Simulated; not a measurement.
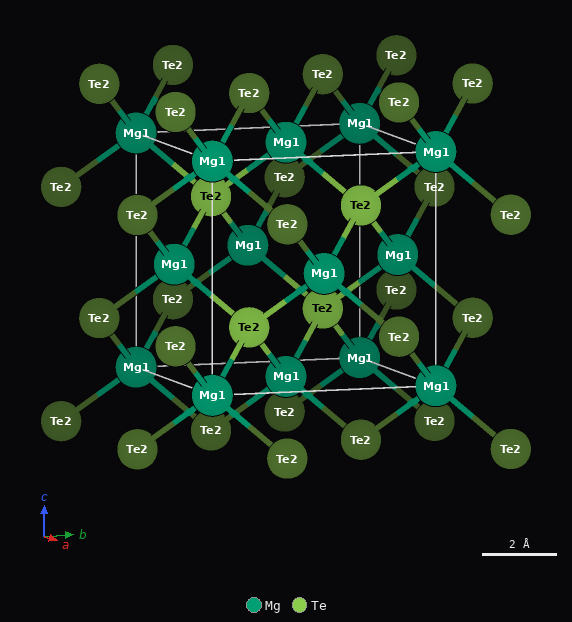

Fig. 1: The input geometry (ball-and-stick view of the cell 4 times as large as that of the calculation, set on its symmetry axes, seen slightly off an axis; neighbours outside the cell are drawn fainter; atoms are numbered from 1 in the order of the input). Near neighbours in the crystal (not all of them lie inside the picture): Mg has 4 Te at 2.80 Å; Te has 4 Mg at 2.80 Å.

# GW calculation, with input and output: MgTe

System: MgTe (F-43m, 2 atoms in the cell).
Method: DFT, PBE, plane waves, PAW, no spin polarisation.

The structure was built on a prototype by a generator. Some settings of this run were made unusual or wrong on purpose. The geometry comes from this level: r2SCAN. Figures and captions count atoms from 1; the log counts them from 0 in places.

### Input file
```yaml
crystal:
  lattice:
    - [0.0, 3.2331115461, 3.2331115461]
    - [3.2331115461, 0.0, 3.2331115461]
    - [3.2331115461, 3.2331115461, 0.0]
  atoms:
    - { symbol: Mg, position: [0.0, 0.0, 0.0] }
    - { symbol: Te, position: [0.25, 0.25, 0.25] }
kpoints:
  mp_grid: { grid: [2, 2, 2] }
hamiltonian:
  xc: pbe
scf:
  occupations: { method: fixed }
gw:
  n_empty_bands: 2
  ecut_chi: 80
  qp_bands: [v1, c1]
  qp_kpoints: band_edges
  screening: { model: contour_deformation }
```

Run on 4 threads of an x86-64 CPU, shared host.

Command:
```bash
dft run input.yaml --threads 4 --pin off --max-ram 3686MiB --backend cpu --events-out ev --progress --plain --runs-dir out
```

### The program's output
```
Engine: dft, x86_64-unknown-linux-gnu
Pseudopotentials: kind: paw
Pseudopotential: Mg, paw, valence charge 10, recommended cutoff 420 eV (normal), Mg.paw
Pseudopotential: Te, paw, valence charge 16, recommended cutoff 420 eV (normal), Te.paw
Functional definition: PBE
  parameter kappa = 0.804
  parameter beta = 0.06672455060314922
  exchange = pbe_x(kappa = kappa, mu = beta*pi^2/3)
  correlation = pbe_c(beta = beta)
Crystal: 2 atoms, lattice volume = 67.591 Å³
Basis set: ecut = 420 eV, 1363 PW (Γ)
Bands: 17, of which v1, the nominal top of the filled ones, is band 13 counted from 1 (12 counted from 0)
Symmetry: 24 space group operations
Space group: F-43m (ITA 216), of the structure as read, at distance tolerance 4.1e-5 Å
k-points: 3 of 8
Non-local potential: Mg, projectors of the file, l = 0: 3, l = 1: 2, l = 2: 1
Non-local potential: Te, projectors of the file, l = 0: 2, l = 1: 2, l = 2: 2, l = 3: 2
PAW form: soft (Blöchl's): semilocal exchange-correlation on the pseudo side does not see the compensation charge
PAW one-centre angular grid: Mg, 110 points (default); XC on 64 Gauss nodes
PAW one-centre angular grid: Te, 590 points (default); XC on 64 Gauss nodes
Initial density: superposition of atomic densities (neutral atoms: chi_scale 0, normalization atom), corrected by the library's trained network
Initial wavefunctions: pseudopotential atomic-orbital guess
Functional: x = pbe(κ = 0.804, μ = 0.2195149727645171), c = pbe(β = 0.06672455060314922)
SCF iter   1: F=—  HF=-8904.639092 eV  |F-HF|=—  |Δ(HF+E_count)|=         —  Δρ=6.47e-3  dr2=7.31e-2  ethr=1.77e-3  ⟨swp⟩=5.0  Hψ=231  notcnv=0  defer=3
preconditioner: auto → none  [insulator: Δε(μ)=2.404 eV  Ē_g=9.084 eV  n_scr=14 (ndim 8)  ℏωp=12.8 eV  f_vac=0.116  ε∞_Penn≈3.0]
SCF iter   2: F=—  HF=-8904.620703 eV  |F-HF|=—  |Δ(HF+E_count)|=   1.84e-2  Δρ=2.15e-3  dr2=3.61e-3  ethr=2.81e-4  ⟨swp⟩=3.0  Hψ=103  notcnv=0  defer=3
SCF iter   3: F=—  HF=-8904.621345 eV  |F-HF|=—  |Δ(HF+E_count)|=   6.41e-4  Δρ=9.23e-4  dr2=7.41e-4  ethr=1.39e-5  ⟨swp⟩=2.0  Hψ=86  notcnv=0  defer=3
SCF iter   4: F=—  HF=-8904.621875 eV  |F-HF|=—  |Δ(HF+E_count)|=   5.30e-4  Δρ=1.51e-4  dr2=1.03e-5  ethr=2.85e-6  ⟨swp⟩=2.0  Hψ=75  notcnv=0  defer=3
SCF iter   5: F=—  HF=-8904.621897 eV  |F-HF|=—  |Δ(HF+E_count)|=   2.21e-5  Δρ=2.60e-5  dr2=2.51e-7  ethr=3.95e-8  ⟨swp⟩=2.3  Hψ=84  notcnv=0  defer=3
SCF iter   6: F=-8904.621897 eV  HF=-8904.621897 eV  |F-HF|=1.07e-8  |Δ(HF+E_count)|=   2.68e-7  Δρ=3.24e-6  dr2=5.21e-9  ethr=3.85e-10  ⟨swp⟩=6.7  Hψ=240  notcnv=0
SCF 1 converged in 6 iterations: F = -8904.621897 eV  dr2 = 5.21e-9
  greatest PAW one-centre occupation: 1.000 electrons in one spin orbital (limit 2), on the Mg atom at site 0 (counted from 0), in its partial waves of l = 0
```

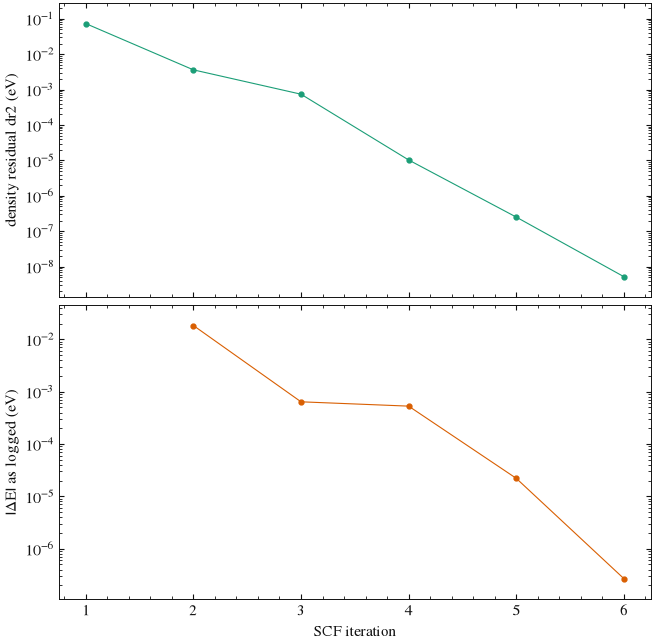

Fig. 2: Convergence of the self-consistent field: density residual dr2 and size of the energy change against the SCF iteration. The residual falls at every step.

```
NSCF: frozen V_eff on 3 k-points
G₀W₀ screening: q 1/3
G₀W₀ screening: q 2/3
G₀W₀ screening: q 3/3
G₀W₀ self-energy: k 1/3
G₀W₀ self-energy: k 2/3
G₀W₀ self-energy: k 3/3
NSCF: frozen V_eff on 1 k-points
NSCF: frozen V_eff on 1 k-points
SCF converged after 6 iterations
Free energy (F): -8904.621897 eV
Harris-Foulkes:  -8904.621897 eV  (|F-HF|=1.07e-8)
Internal energy: -8904.621897 eV  (E = F + TS)
E sigma→0 (E₀):  -8904.621897 eV
Fermi energy:    4.529923 eV
--- Per-component energies (eV) ---
  E_band       = -661.743249
  E_kinetic    = 258.872334
  E_local      = -3318.891167  (includes V_loc(G=0)·N_el)
  E_nonlocal   = -213.988928
  E_hartree    = 1582.662555
  E_xc         = -153.812599
  E_vxc        = -142.276481  (∫ρ·V_xc dr)
  E_paw        = -4956.343763  (= ΣΔE_a)
  E_vpaw       = -410.785645  (= ΣTr[D̂ρ^β])
  E_aug_tail   = -0.000172  (compensation charges beyond the density's cutoff)
  E_ewald      = -2103.120157
  E_smearing   = -0.000000  (= −TS)
  E_closure    = -0.000000  (closes the sum)
  Σ components = -8904.621897   (vs F -8904.621897, Δ=0.00e0)
--- Band table (eV) ---
  k-point 0: bands = ["-70.9425", "-37.6957", "-37.6957", "-37.6957", "-30.2640", "-30.2640", "-30.2640", "-30.2562", "-30.2562", "-5.6012", "4.5299", "4.5299", "4.5299", "6.8850", "9.8491", "9.8491", "9.8491"]
  k-point 1: bands = ["-70.9425", "-37.6959", "-37.6957", "-37.6957", "-30.2642", "-30.2637", "-30.2637", "-30.2561", "-30.2561", "-4.9907", "1.2528", "4.1012", "4.1012", "7.6359", "9.9181", "9.9181", "11.8384"]
  k-point 2: bands = ["-70.9425", "-37.6959", "-37.6957", "-37.6957", "-30.2647", "-30.2633", "-30.2633", "-30.2564", "-30.2558", "-4.7813", "1.4191", "3.3225", "3.3225", "7.2742", "7.9496", "14.0456", "14.0456"]
--- G₀W₀: contour deformation, 6 samples at zero and on the imaginary axis and 1 off it, 8 q-points, 2 empty bands' worth ---
  eigenvalues of the whole cell's RPA ε∞ on this k-mesh (on a slab, of 1 + 4πα/V) = 12.5048, 12.5048, 12.5048; static W/v taken at q = 0 is 0.079969
  bands read: the sum over 15 bands ends inside a degenerate multiplet in 2 slots, whose members it reads at an even weight; the widest, k=0: bands 15 to 17 (counted from 1) at 1/3 each
  gw.qp_kpoints: band_edges: 3 of 3 stored k-points solved, in 1 pass; an edge of the gap read off the rows below is read off those points alone
    ik  band        ε_KS         Σx   Σc(E_QP)       V_xc       Z   E_QP_lin       E_QP  E_QP is
     0    13      4.5299   -16.4229     2.7847   -13.4427  0.8110     4.3338     4.3345  root
     0    14      6.8850    -6.1521    -2.7316   -10.6395  0.8193     8.7163     8.6408  root
     1    13      4.1012   -16.1183     2.7932   -13.0659  0.8076     3.8407     3.8421  root
     1    14      7.6359    -5.4331    -2.6774    -9.7931  0.8164     9.3887     9.3185  root
     2    13      3.3225   -15.4098     2.7926   -12.2133  0.7989     2.9148     2.9187  root
     2    14      7.2742    -3.5112    -2.5101    -7.2444  0.8226     8.5265     8.4973  root
```

### Outcome

```tsv
quantity	value
outcome	converged
space group (tolerance 0.01 Å)	F-43m (216)
electrons treated	26
free energy	−8904.6219 eV
Fermi energy	4.530 eV
gap on the k-point mesh	2.36 eV
quasiparticle gap on the mesh	4.16 eV
wall time	2.2 s (CPU time 3.9 s)
peak memory	0.32 GiB
```

### Diagnosis

Some settings of this run were drawn to be unusual or wrong. It converged; results that depend on the unusual settings are not reference values. The GW levels are not extrapolated in basis or mesh.
